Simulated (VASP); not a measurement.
## Two runs on MgO

System: MgO (2 atoms in the cell).
Method of the first run: DFT, PBE, plane waves, PAW (VASP 6.6.1).

The structure was built on a prototype by a generator. The geometry comes from this level: r2SCAN (a point of a series of strains). 

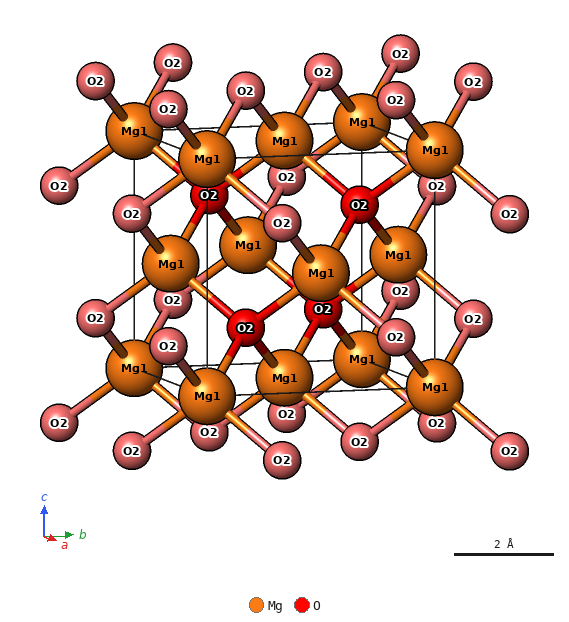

The structure (ball-and-stick view of the cell 4 times as large as that of the calculation, set on its symmetry axes, seen slightly off an axis; neighbours outside the cell are drawn fainter; atoms are numbered from 1 in the order of the input).

### INCAR, the first run
```
ENCUT = 520.000000
SIGMA = 0.020000
EDIFF = 1.00e-07
GGA = PE
PREC = Accurate
IBRION = -1
ISIF = 2
ISMEAR = -1
NBANDS = 11
NELM = 120
NSW = 0
LASPH = .TRUE.
LCHARG = .TRUE.
LELF = .TRUE.
LWAVE = .FALSE.
LREAL = .FALSE.
```

### KPOINTS, the first run
```
KPOINTS created by Atomic Simulation Environment
0
Gamma
10 10 10
0 0 0
```

### KPOINTS_OPT, the first run
```
special points
6
Reciprocal
0.0000000000 0.0000000000 0.0000000000 1
-0.5000000000 -0.5000000000 0.0000000000 1
-0.3750000000 -0.3750000000 0.2500000000 1
-0.3750000000 0.0000000000 0.3750000000 1
0.0000000000 0.0000000000 0.5000000000 1
-0.5000000000 -0.2500000000 0.2500000000 1
```

### POSCAR, the first run
```
Mg O
 1.0000000000000000
     0.0000000000000000    2.4184696010000000    2.4184696010000000
     2.4184696010000000    0.0000000000000000    2.4184696010000000
     2.4184696010000000    2.4184696010000000    0.0000000000000000
 Mg  O
   1   1
Cartesian
  0.0000000000000000  0.0000000000000000  0.0000000000000000
  1.2092348005000000  1.2092348005000000  1.2092348005000000
```

Command:
```bash
mpirun -np 1 vasp_std
```

Hardware: 1 CPU thread, shared host.

### OSZICAR and lines of OUTCAR (the first run)
```
N       E                     dE             d eps       ncg     rms          rms(c)
DAV:   1     0.196388517337E+02    0.19639E+02   -0.42091E+03  1090   0.617E+02
DAV:   2    -0.125880478164E+02   -0.32227E+02   -0.31189E+02  1189   0.133E+02
DAV:   3    -0.136783142629E+02   -0.10903E+01   -0.10894E+01  1272   0.240E+01
DAV:   4    -0.136819865330E+02   -0.36723E-02   -0.36722E-02  1148   0.161E+00
DAV:   5    -0.136820034968E+02   -0.16964E-04   -0.16964E-04  1234   0.106E-01    0.819E+00
DAV:   6    -0.116040708395E+02    0.20779E+01   -0.15303E+01  1154   0.192E+01    0.326E+00
DAV:   7    -0.115422715243E+02    0.61799E-01   -0.30276E-01  1085   0.343E+00    0.155E+00
DAV:   8    -0.115346948539E+02    0.75767E-02   -0.69618E-02  1106   0.273E+00    0.407E-01
DAV:   9    -0.115332180249E+02    0.14768E-02   -0.20514E-03  1162   0.354E-01    0.158E-01
DAV:  10    -0.115335587083E+02   -0.34068E-03   -0.72591E-04  1142   0.174E-01    0.176E-02
DAV:  11    -0.115335586299E+02    0.78404E-07   -0.40380E-05  1211   0.337E-02    0.113E-02
DAV:  12    -0.115335601425E+02   -0.15126E-05   -0.51501E-06  1127   0.150E-02    0.162E-03
DAV:  13    -0.115335600914E+02    0.51156E-07   -0.38732E-07  1196   0.290E-03
   1 F= -.11533560E+02 E0= -.11533560E+02  d E =-.129540E-11
       N       E                     dE             ncg
DAV:   1     0.372061693887E+03   -0.16147E+04      148
DAV:   2     0.223437945982E+03   -0.14862E+03      158
DAV:   3     0.218876139079E+03   -0.45618E+01      170
DAV:   4     0.218863437617E+03   -0.12701E-01      150
DAV:   5     0.218863375832E+03   -0.61785E-04      155
DAV:   6     0.218863375388E+03   -0.44410E-06      156
DAV:   7     0.218863375384E+03   -0.37498E-08      115
[... from OUTCAR:]
   NELECT =       8.0000    total number of electrons
 E-fermi :   0.4435
  free  energy   TOTEN  =       -11.5335600914 eV
  energy  without entropy=      -11.5335600914  energy(sigma->0) =      -11.53356009
```

For the second run the input was changed thus:
```diff
-SIGMA = 0.020000
+SIGMA = 0.010000
-GGA = PE
+ALGO = Normal
+METAGGA = R2SCAN
-ISMEAR = -1
+ISMEAR = 0
```

Predict how the results change.

The total energies belong to different methods, so their difference says nothing on which is more stable or more accurate. The gap on the mesh goes from 2.73 to 3.36 eV. The pressure goes from −12.58 to −16.03 GPa. The functional changes from PBE to R2SCAN. The SCF takes 15 iterations against 13.

### OSZICAR and lines of OUTCAR (the second run)
```
N       E                     dE             d eps       ncg     rms          rms(c)
DAV:   1     0.147312475704E+02    0.14731E+02   -0.43398E+03  1090   0.636E+02
DAV:   2    -0.189748876931E+02   -0.33706E+02   -0.32600E+02  1183   0.140E+02
DAV:   3    -0.201168660173E+02   -0.11420E+01   -0.11411E+01  1278   0.251E+01
DAV:   4    -0.201210026948E+02   -0.41367E-02   -0.41366E-02  1136   0.175E+00
DAV:   5    -0.201210236199E+02   -0.20925E-04   -0.20925E-04  1240   0.122E-01    0.769E+00
DAV:   6    -0.154011798032E+02    0.47198E+01   -0.98772E+00  1160   0.148E+01    0.236E+00
DAV:   7    -0.155607960418E+02   -0.15962E+00   -0.12944E-01  1097   0.254E+00    0.164E+00
DAV:   8    -0.155936213177E+02   -0.32825E-01   -0.10268E-01  1061   0.322E+00    0.607E-01
DAV:   9    -0.155905747602E+02    0.30466E-02   -0.62470E-02  1193   0.155E+00    0.370E-01
DAV:  10    -0.155895667061E+02    0.10081E-02   -0.15474E-02  1121   0.756E-01    0.386E-02
DAV:  11    -0.155895107010E+02    0.56005E-04   -0.48119E-04  1163   0.140E-01    0.573E-03
DAV:  12    -0.155895106609E+02    0.40107E-07   -0.63254E-06  1154   0.243E-02    0.947E-03
DAV:  13    -0.155895087065E+02    0.19544E-05   -0.86132E-06  1199   0.173E-02    0.972E-04
DAV:  14    -0.155895085799E+02    0.12656E-06   -0.10001E-07   901   0.232E-03    0.149E-04
DAV:  15    -0.155895085581E+02    0.21823E-07   -0.62435E-09   559   0.481E-04
   1 F= -.15589509E+02 E0= -.15589509E+02  d E =-.887034E-24
       N       E                     dE             ncg
DAV:   1     0.335761179028E+03   -0.16510E+04      156
DAV:   2     0.192530943799E+03   -0.14323E+03      155
DAV:   3     0.188555444366E+03   -0.39755E+01      173
DAV:   4     0.188544338043E+03   -0.11106E-01      147
DAV:   5     0.188544283046E+03   -0.54997E-04      158
DAV:   6     0.188544282630E+03   -0.41599E-06      156
DAV:   7     0.188544282626E+03   -0.33677E-08      115
[... from OUTCAR:]
   NELECT =       8.0000    total number of electrons
 E-fermi :  -0.3583
  free  energy   TOTEN  =       -15.5895085581 eV
  energy  without entropy=      -15.5895085581  energy(sigma->0) =      -15.58950856
```

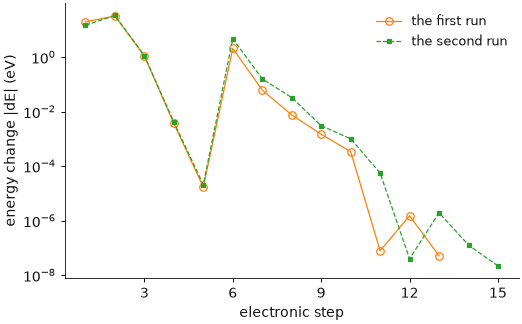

Convergence of the two runs: energy change |dE| against the electronic step. The first run takes 13 steps in all, and the second run takes 15.

### The two runs side by side

| quantity | the first run | the second run |
| --- | --- | --- |
| outcome | converged | converged |
| free energy per atom (eV) | −5.7668 | −7.7948 |
| gap on the mesh (eV) | 2.73 | 3.36 |
| pressure (GPa) | −12.58 | −16.03 |
| largest force (eV/Å) | 0.000 | 0.000 |
| SCF iterations | 13 | 15 |
| irreducible k-points | 47 | 47 |

For the first run: The cell is under a tension of 12.6 GPa at this level, so it is not at its volume of zero pressure. For the second run: The cell is under a tension of 16.0 GPa at this level, so it is not at its volume of zero pressure.

Wall time of the runs with 2 atoms in the input: PBE single point, 7.9 s; r2SCAN single point, 34 s. They ran on one MPI rank of Intel Xeon 6975P-C. Each time covers all that its run computed. The machines were shared with other jobs, which can slow a run.
